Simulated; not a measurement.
Cs (Pm-3m, No. 221): the end point of a relaxation with the program, DFT, r2SCAN, plane waves (500 eV) with PAW, scalar-relativistic; the starting structure was generated, so it need not be a known form of this composition.

```cif
data_structure
_symmetry_space_group_name_H-M 'Pm-3m'
_symmetry_Int_Tables_number 221
_cell_length_a 5.0256
_cell_length_b 5.0256
_cell_length_c 5.0256
_cell_angle_alpha 90.000
_cell_angle_beta 90.000
_cell_angle_gamma 90.000
_cell_volume 126.93
loop_
_atom_site_label
_atom_site_type_symbol
_atom_site_symmetry_multiplicity
_atom_site_Wyckoff_symbol
_atom_site_fract_x
_atom_site_fract_y
_atom_site_fract_z
_atom_site_occupancy
Cs1 Cs 1 a 0.00000 0.00000 0.00000 1
```

> What will an integrated-DPC-like image along [210] show? Simulated as the projected potential of neutral atoms (B = 0.5 Å²) blurred by a 1.06 Å probe, the thin-sample limit of integrated differential phase contrast. The display is stretched by a gamma of 0.65; percentages refer to the linear signal. Shot noise and the speckle of an amorphous layer were added.

The columns repeat on a rectangular net of 2.25 × 5.03 Å (plane group p2mm). All columns are alike (Cs). The shortest distance between visible columns is 2.25 Å in projection. Along the beam the structure repeats every 11.24 Å (by the cell; the image doesn't show it).

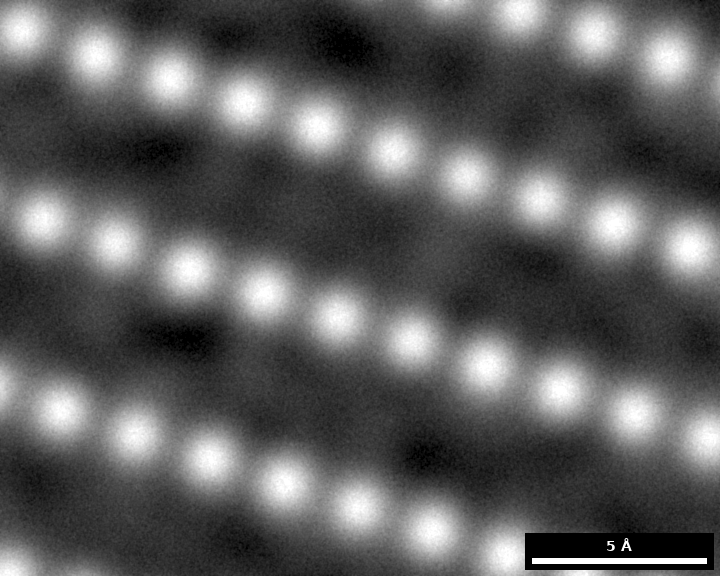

The simulated image.

The r2SCAN relaxation behind this took 24 s (wall time) on one thread of Intel Xeon Platinum 8259CL (Skylake/Cascade Lake). Command: `dft run input.yaml --threads 1 --pin off --max-ram 3584MiB --backend cpu --events-out ev --progress --plain --runs-dir out`. The host was shared, and the program was a development build.
